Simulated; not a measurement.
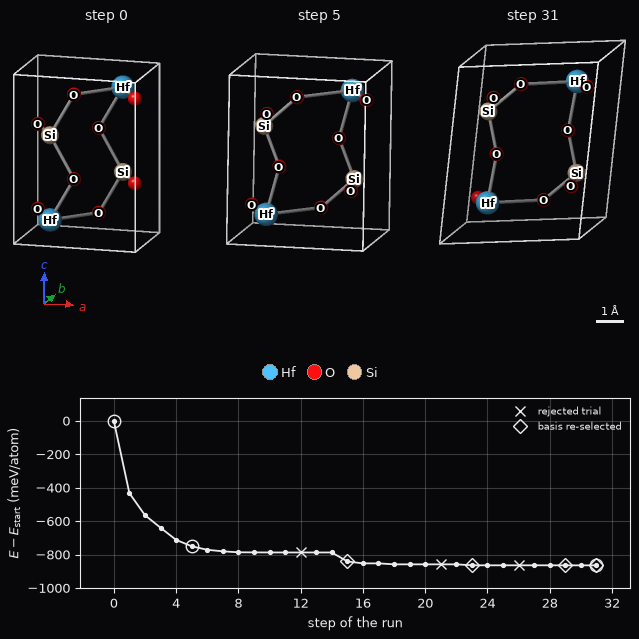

Frames of a relaxation of solid HfSiO4 (built on the tetragonal host type), marked on the history of the run. The picture is a ball-and-stick view of the cell of the calculation, seen slightly off an axis.

All numbers below come from an electronic-structure code, DFT, PBE, plane waves, PAW. (plane-wave cutoff 420 eV; k-point mesh 6 × 8 × 4; occupations fermi dirac; smearing width 0.02 eV; no spin polarisation; cell and atoms relaxed; force threshold 0.005 eV/Å)

What happens along the run?

Answer. The largest moves relative to the cell, 0.94 Å, are those of O atoms. Largest moves by element: O 0.94 Å, Si 0.60 Å, Hf 0.51 Å. The volume changes by +33.1 %, with a 4.720 → 5.431 Å (+15.0 %), b 3.248 → 3.632 Å (+11.8 %), c 6.495 → 6.871 Å (+5.8 %), β 90.0° → 77.9°. Some distances before and after: O–Si 2.163 → 3.882 Å, Hf–Hf 3.293 → 4.710 Å, Hf–O 2.163 → 3.519 Å, O–Si 2.163 → 3.294 Å. Near contacts open, among them: Hf–O (2.16 → 3.52 Å). Bond angles that change, for instance: O–Si–O 71.2° → 115.9°, O–Si–O 168.5° → 124.1°, O–Si–O 120.3° → 159.1°. The space group stays P2_1/m (No. 11). After 24 accepted moves (31 points after the start) the energy has fallen by 864 meV per atom. Largest force component: 6.4 eV/Å at the start, 0.00088 eV/Å at the end. The pressure goes from 66.20 to 0.00 GPa. The line search rejected the trial steps at points 12, 21, 26 of the run, counted from 0. At 4 points the geometry stayed and the basis and grid were re-selected for the new cell (energy shift of 53.7 meV per atom at most each time). Cost: 2.4 min on 1 × NVIDIA H100 80GB HBM3 with 2 threads of AMD EPYC 7R13 Processor (Zen 3) (shared host), peak memory 1.3 GiB. Energy changes below include the shifts from bases selected anew. From step 0 to 5: O atoms move most (0.74 Å), volume +20.8 %, energy −750 meV per atom. From step 5 to 31: O atoms move most (0.44 Å), volume +10.2 %, energy −114 meV per atom.
